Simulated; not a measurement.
## What a change does: single-point calculation on Ti$_{3}$Si$_{2}$

System: Ti$_{3}$Si$_{2}$ (Pm-3m, 5 atoms in the cell).
Method of the first run: DFT PBE, scalar-relativistic, plane waves, PAW, no spin polarisation.

The structure was made by a generator, so it may or may not be a known phase. Text and figures count atoms from 1; the logs count them from 0 in places.

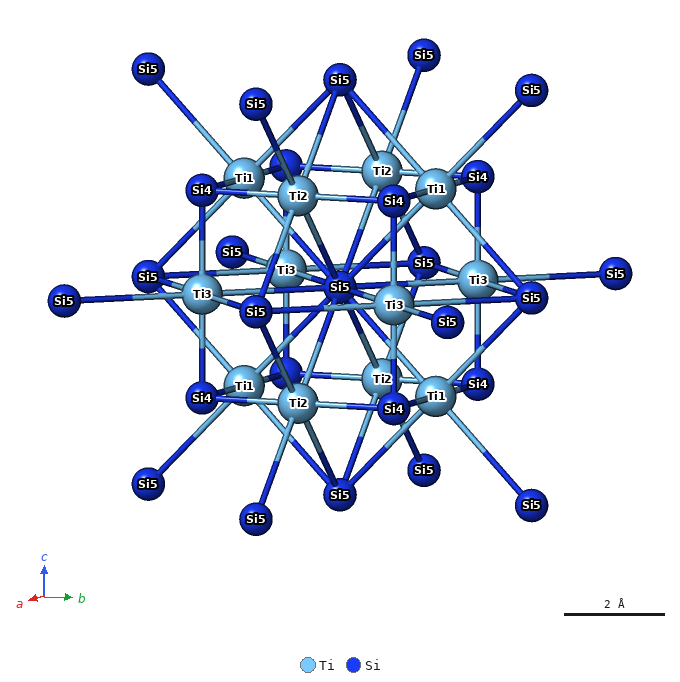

**Figure 1.** The input geometry (ball-and-stick view of the cell of the calculation, seen slightly off an axis; bonded neighbours outside the cell are drawn too; atoms are numbered from 1 in the order of the input).

## The input, the first run
```yaml
crystal:
  lattice:
    - [4.21430392, 0.0, 0.0]
    - [0.0, 4.21430392, 0.0]
    - [0.0, 0.0, 4.21430392]
  atoms:
    - { symbol: Ti, position: [0.5, 0.0, 0.0] }
    - { symbol: Ti, position: [0.0, 0.5, 0.0] }
    - { symbol: Ti, position: [0.0, 0.0, 0.5] }
    - { symbol: Si, position: [0.0, 0.0, 0.0] }
    - { symbol: Si, position: [0.5, 0.5, 0.5] }
basis:
  ecutwfc: 420
kpoints:
  mp_grid: { grid: [4, 4, 4] }
hamiltonian:
  xc: pbe
scf:
  occupations: { method: gaussian, width: 0.1 }
  lower_state_search: "off"
output:
  forces: true
  stress: true
  eigenvalues: true
```

Launched with:
```bash
dft run input.yaml --threads 1 --pin off --max-ram 2560MiB --backend cpu --events-out ev --progress --plain --runs-dir out
```

Hardware: 1 thread of Intel Xeon @ 2.50GHz (Skylake/Cascade Lake), 189 GiB of memory available, shared host.

## Output, shortened to warnings, some set-up lines, iterations and results (the first run)
```
Basis set: ecut = 420 eV, 1419 PW (Γ), exchange–correlation on 60×60×60 points (8 copies of the dense FFT grid, shifted against one another)
Symmetry: 48 space group operations
k-points: 10 of 64
Initial density: superposition of atomic densities (neutral atoms: chi_scale 0, normalization atom), corrected by the library's trained network
[...]
SCF iter   1: F=—  HF=-8767.727674 eV  |F-HF|=—  |Δ(HF+E_count)|=         —  Δρ=8.46e-3  dr2=1.13e-1  ethr=1.77e-3  ⟨swp⟩=4.5  Hψ=1090  notcnv=0
SCF iter   2: F=—  HF=-8767.706569 eV  |F-HF|=—  |Δ(HF+E_count)|=   2.11e-2  Δρ=4.49e-3  dr2=3.82e-2  ethr=2.56e-4  ⟨swp⟩=1.2  Hψ=353  notcnv=0
SCF iter   3: F=—  HF=-8767.696278 eV  |F-HF|=—  |Δ(HF+E_count)|=   1.03e-2  Δρ=7.94e-4  dr2=7.65e-4  ethr=8.68e-5  ⟨swp⟩=2.0  Hψ=356  notcnv=0  defer=2
SCF iter   4: F=—  HF=-8767.696101 eV  |F-HF|=—  |Δ(HF+E_count)|=   1.77e-4  Δρ=2.03e-4  dr2=3.12e-5  ethr=1.74e-6  ⟨swp⟩=2.0  Hψ=362  notcnv=0  defer=2
SCF iter   5: F=—  HF=-8767.695919 eV  |F-HF|=—  |Δ(HF+E_count)|=   1.82e-4  Δρ=6.08e-5  dr2=2.66e-6  ethr=7.08e-8  ⟨swp⟩=2.1  Hψ=358  notcnv=0
SCF iter   6: F=—  HF=-8767.695919 eV  |F-HF|=—  |Δ(HF+E_count)|=   5.01e-7  Δρ=2.20e-5  dr2=3.47e-7  ethr=6.04e-9  ⟨swp⟩=2.0  Hψ=454  notcnv=0
SCF iter   7: F=-8767.695919 eV  HF=-8767.695919 eV  |F-HF|=1.70e-9  |Δ(HF+E_count)|=   1.01e-7  Δρ=3.59e-6  dr2=5.45e-9  ethr=2.27e-10  ⟨swp⟩=7.5  Hψ=1091  notcnv=0
SCF 1 converged in 7 iterations: F = -8767.695919 eV  dr2 = 5.45e-9
SCF converged after 7 iterations
Free energy (F): -8767.695919 eV
Harris-Foulkes:  -8767.695919 eV  (|F-HF|=1.70e-9)
Internal energy: -8767.668175 eV  (E = F + TS)
E sigma→0 (E₀):  -8767.682047 eV
Entropy (-TS):   -0.027743 eV (-5.549 meV/atom)
Fermi energy:    13.275008 eV
--- Per-component energies (eV) ---
  E_band       = -419.436179
  E_kinetic    = 925.254681
  E_local      = -2977.128729  (includes V_loc(G=0)·N_el)
  E_nonlocal   = 83.839426
  E_hartree    = 1272.462170
  E_xc         = -412.294461
  E_vxc        = -471.881406  (∫ρ·V_xc dr)
  E_paw        = -4173.142898  (= ΣΔE_a)
  E_vpaw       = -524.445079  (= ΣTr[D̂ρ^β])
  E_aug_tail   = 0.000358  (compensation charges beyond the density's cutoff)
  E_ewald      = -3486.658722
  E_smearing   = -0.027743  (= −TS)
  E_closure    = 0.000000  (closes the sum)
  Σ components = -8767.695919   (vs F -8767.695919, Δ=0.00e0)
--- Forces (eV/Å), atoms counted from 1 ---
  atom   1  Ti    -0.00000000    -0.00000000     0.00000000
  atom   2  Ti     0.00000000    -0.00000000     0.00000000
  atom   3  Ti     0.00000000     0.00000000     0.00000000
  atom   4  Si    -0.00000000     0.00000000    -0.00000000
  atom   5  Si     0.00000000     0.00000000     0.00000000
  max |Σ_I F_I| component: 4.06e-29 eV/Å
--- Stress (GPa, compression-positive) ---
       33.497703      -0.000000       0.000000
        0.000000      33.497703      -0.000000
        0.000000       0.000000      33.497703
  P = ⅓ Tr σ = 33.4977 GPa (334.977 kbar)
```

The input of the second run differs as follows (lines with − go, lines with + come):
```diff
-    - [4.21430392, 0.0, 0.0]
-    - [0.0, 4.21430392, 0.0]
-    - [0.0, 0.0, 4.21430392]
+    - [4.5510363094, 0.0, 0.0]
+    - [0.0, 4.5510363094, 0.0]
+    - [0.0, 0.0, 4.5510363094]
-    - { symbol: Ti, position: [0.5, 0.0, 0.0] }
-    - { symbol: Ti, position: [0.0, 0.5, 0.0] }
-    - { symbol: Ti, position: [0.0, 0.0, 0.5] }
+    - { symbol: Ti, position: [0.5, 0.0, 0.0], spin: 1.0 }
+    - { symbol: Ti, position: [0.0, 0.5, 0.0], spin: 1.0 }
+    - { symbol: Ti, position: [0.0, 0.0, 0.5], spin: 1.0 }
+  populations: true
+magnetization:
+  spin_polarized: true
```

How does the second run compare with the first run?

With the same functional and potentials, the second run lies 336.7 meV per atom lower. The pressure goes from 33.50 to 0.05 GPa. The volume per atom goes from 14.97 to 18.85 Å³. With spin allowed, the absolute moment of the cell comes to 0.26 μB. The SCF takes 18 iterations against 7. The plane waves at Γ go from 1419 to 1839. On the same kind of shared host the second run took about 3.4 times as long. The two runs start from different initial densities, which also moves the count.

## Output, shortened to warnings, some set-up lines, iterations and results (the second run)
```
Basis set: ecut = 420 eV, 1839 PW (Γ), exchange–correlation on 64×64×64 points (8 copies of the dense FFT grid, shifted against one another)
Symmetry: 48 space group operations
k-points: 10 of 64
Initial density: superposition of atomic densities (chi_scale 0.1, normalization cell)
[...]
SCF iter   1: F=—  HF=-8771.880082 eV  |F-HF|=—  |Δ(HF+E_count)|=         —  Δρ=5.52e-2 (↑5.52e-2 ↓3.46e-2)  dr2=9.81e0  dr2_m=8.98e-1  M=1.340 μB ∫|m|=1.411 μB  β_m=0.30  …
SCF iter   2: F=—  HF=-8770.553294 eV  |F-HF|=—  |Δ(HF+E_count)|=    1.33e0  Δρ=3.60e-2 (↑3.60e-2 ↓2.77e-2)  dr2=4.97e0  dr2_m=4.75e-1  M=1.283 μB ∫|m|=1.357 μB  β_m=0.30  …
SCF iter   3: F=—  HF=-8769.348690 eV  |F-HF|=—  |Δ(HF+E_count)|=    1.20e0  Δρ=2.33e-2 (↑1.25e-2 ↓2.33e-2)  dr2=3.96e-1  dr2_m=2.44e-1  M=1.185 μB ∫|m|=1.298 μB  β_m=0.30  …
SCF iter   4: F=—  HF=-8769.309346 eV  |F-HF|=—  |Δ(HF+E_count)|=   3.93e-2  Δρ=1.74e-2 (↑1.74e-2 ↓1.21e-2)  dr2=5.49e-2  dr2_m=1.81e-1  M=1.017 μB ∫|m|=1.127 μB  β_m=0.30  …
SCF iter   5: F=—  HF=-8769.326416 eV  |F-HF|=—  |Δ(HF+E_count)|=   1.71e-2  Δρ=1.18e-2 (↑1.18e-2 ↓1.13e-2)  dr2=1.45e-2  dr2_m=1.11e-1  M=0.929 μB ∫|m|=1.037 μB  β_m=0.30  …
[... 9 lines ...]
SCF iter  15: F=—  HF=-8769.379622 eV  |F-HF|=—  |Δ(HF+E_count)|=   1.31e-5  Δρ=2.45e-5 (↑2.45e-5 ↓2.19e-5)  dr2=5.02e-8  dr2_m=4.56e-7  M=0.262 μB ∫|m|=0.282 μB  β_m=0.99  …
SCF iter  16: F=-8769.379625 eV  HF=-8769.379625 eV  |F-HF|=2.69e-8  |Δ(HF+E_count)|=   3.08e-6  Δρ=8.64e-6 (↑8.64e-6 ↓8.38e-6)  dr2=2.74e-8  dr2_m=5.83e-8  M=0.250 μB …
SCF iter  17: F=-8769.379626 eV  HF=-8769.379626 eV  |F-HF|=7.28e-10  |Δ(HF+E_count)|=   3.53e-7  Δρ=1.07e-6 (↑9.55e-7 ↓1.07e-6)  dr2=9.86e-10  dr2_m=7.20e-10  M=0.245 μB …
SCF iter  18: F=-8769.379626 eV  HF=-8769.379626 eV  |F-HF|=6.91e-11  |Δ(HF+E_count)|=   7.90e-9  Δρ=2.50e-7 (↑2.26e-7 ↓2.50e-7)  dr2=2.89e-11  dr2_m=4.38e-11  M=0.244 μB …
SCF 1 converged in 18 iterations: F = -8769.379626 eV  dr2 = 2.89e-11
SCF converged after 18 iterations
Magnetization: 0.2443 μB (22.1221 up, 21.8779 down)
Absolute magnetization: 0.2626 μB (∫|ρ↑−ρ↓|, with the PAW one-centre terms)
Spin contamination: 0.0007 ħ² per cell (⟨S²⟩ above its minimum at these occupations)
Per-site moments (μB) at R_I (Å): [(0.05259358019512113, 0.9386512388137499), (0.052593580195121246, 0.9386512388137499), (0.052593580195121094, 0.9386512388137499), (-0.00220486446009997, 0.9386512388137499), (-0.0064698793895076835, 1.3274533122687122)]
Free energy (F): -8769.379626 eV
Harris-Foulkes:  -8769.379626 eV  (|F-HF|=6.91e-11)
Internal energy: -8769.345770 eV  (E = F + TS)
E sigma→0 (E₀):  -8769.362698 eV
Entropy (-TS):   -0.033856 eV (-6.771 meV/atom)
Fermi energy:    10.124406 eV
--- Per-component energies (eV) ---
  E_band       = -564.218228
  E_kinetic    = 897.275277
  E_local      = -3328.451127  (includes V_loc(G=0)·N_el)
  E_nonlocal   = 79.905180
  E_hartree    = 1382.333259
  E_xc         = -402.377999
  E_vxc        = -458.653450  (∫ρ·V_xc dr)
  E_paw        = -4169.350813  (= ΣΔE_a)
  E_vpaw       = -518.960847  (= ΣTr[D̂ρ^β])
  E_aug_tail   = 0.000368  (compensation charges beyond the density's cutoff)
  E_ewald      = -3228.679914
  E_smearing   = -0.033856  (= −TS)
  E_closure    = -0.000000  (closes the sum)
  Σ components = -8769.379626   (vs F -8769.379626, Δ=0.00e0)
--- Forces (eV/Å), atoms counted from 1 ---
  atom   1  Ti    -0.00000000    -0.00000000     0.00000000
  atom   2  Ti     0.00000000     0.00000000    -0.00000000
  atom   3  Ti     0.00000000     0.00000000    -0.00000000
  atom   4  Si     0.00000000     0.00000000     0.00000000
  atom   5  Si     0.00000000     0.00000000     0.00000000
  max |Σ_I F_I| component: 4.40e-29 eV/Å
--- Stress (GPa, compression-positive) ---
        0.050232      -0.000000       0.000000
       -0.000000       0.050232       0.000000
        0.000000       0.000000       0.050232
  P = ⅓ Tr σ = 0.0502 GPa (0.502 kbar)
--- Löwdin populations: 5 sites ---
  site symbol       q [e]    m [muB]
     0     Ti     11.4610     0.0845
     1     Ti     11.4610     0.0845
     2     Ti     11.4610     0.0845
     3     Si      4.5065    -0.0076
     4     Si      4.6825    -0.0116
  spilling = 0.009725 (of n_electrons = 44.000000)
```

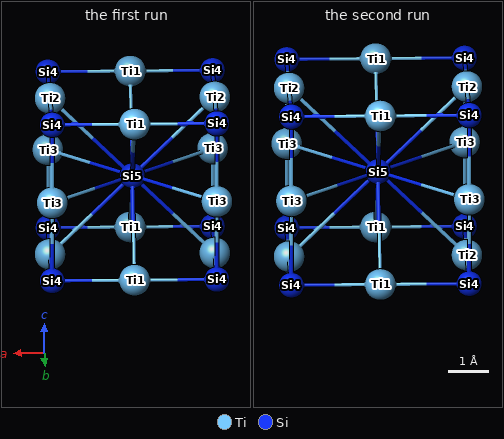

**Figure 2.** The two input geometries at one scale (ball-and-stick view of the cell of the calculation, seen at an oblique angle). No atom moves by more than 0.005 Å relative to the cell. Cell: a = b = c 4.214 → 4.551 Å (+8.0 %). Volume +25.9 %. Among the contacts that change: Ti1–Si5 2.980 → 3.218 Å, Ti1–Si4 2.107 → 2.276 Å.

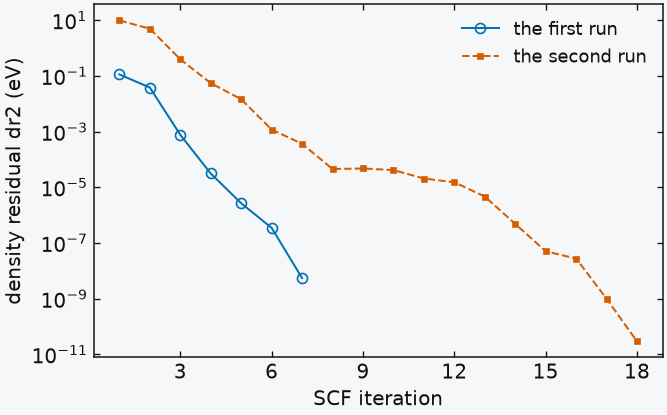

**Figure 3.** Convergence of the two runs: density residual dr2 against the SCF iteration. The first run takes 7 iterations in all, and the second run takes 18.

## The two runs side by side

| quantity | the first run | the second run |
| --- | --- | --- |
| outcome | converged | converged |
| free energy per atom (eV) | −1753.5392 | −1753.8759 |
| energy per atom, smearing taken to zero (eV) | −1753.5364 | −1753.8725 |
| gap on the mesh (eV) | 0.00 | 0.00 |
| pressure (GPa) | 33.50 | 0.05 |
| volume per atom (Å³) | 14.97 | 18.85 |
| largest force (eV/Å) | 0.000 | 0.000 |
| SCF iterations | 7 | 18 |
| irreducible k-points | 10 | 10 |
| plane waves at Γ | 1419 | 1839 |
| net moment of the cell (μB) | – | 0.24 |
| absolute moment of the cell (μB) | – | 0.26 |
| wall time (shared host) | 6.1 s | 21 s |

For the first run: The cell is under a pressure of 33 GPa at this level, so it is not at its volume of zero pressure.
